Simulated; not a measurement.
```xyz
14
Lattice="7.5950 0.0000 0.0000 -3.7975 6.5775 0.0000 0.0000 0.0000 2.9023" Properties=species:S:1:pos:R:3 pbc="T T T"
Si    5.1687    1.1416    0.7256
Si    1.5957    5.0470    2.1767
Si    4.0220    3.9054    0.7256
Si   -1.3712    5.4359    2.1767
Si    2.2018    1.5304    0.7256
Si   -0.2245    2.6720    2.1767
N    -1.0292    2.1689    0.7256
N     5.2020    0.1931    2.1768
N     2.4338    4.6017    0.7256
N     4.8267    4.4085    2.1768
N    -1.4045    6.3843    0.7256
N     1.3637    1.9758    2.1768
N     0.0000    4.3850    2.1764
N     3.7975    2.1925    0.7253
```

Space group P6₃/m (the run itself found P63).

The calculation used DFT, r2SCAN, plane-wave PAW, default files, scalar-relativistic, frozen cores.

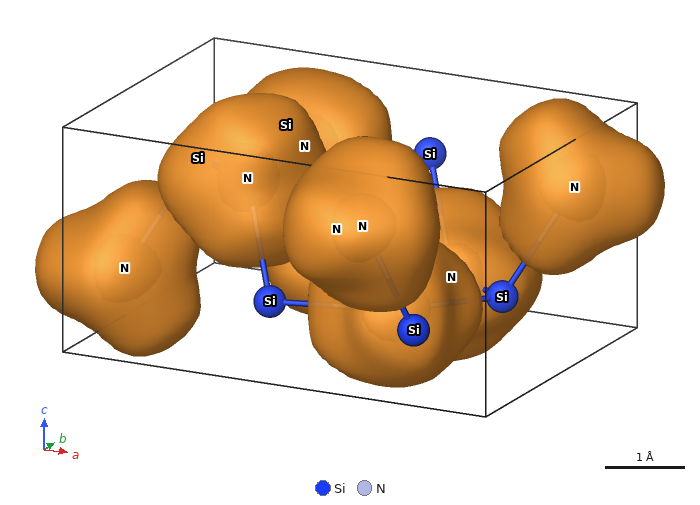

Si$_{3}$N$_{4}$. Isosurface of the ELF at 0.65 (orange), seen slightly off an axis. Core shells and regions of very low density are left out. Sticks mark near contacts.

In a PAW calculation such maps are meaningful between the atoms, not at the nuclei.

**Where are the electrons localised?**

The surface consists of eight regions on N in which the atom's valence shell and bonds are merged, counted in one cell of 14 atoms. Regions shared between cells count once.

Values along some short contacts:
Si–N (1.73 Å): the ELF peaks at about 0.90 between the atoms; a shared but strongly polarised pair.

**Metal or insulator at this level of theory?**

It is gapped, with a Kohn–Sham gap of 5.0 eV on the k-point mesh, an upper bound to the gap of this method.

Time and hardware: the run behind this (14 atoms in its input) took 12 s (wall time) on one thread of AMD EPYC 9R45 (Zen 5), with a peak memory of 0.8 GiB. Command: `dft run input.yaml --threads 1 --pin off --max-ram 3072MiB --backend cpu --events-out ev --progress --plain --runs-dir out`. The host was shared with other jobs. The program was a development build.
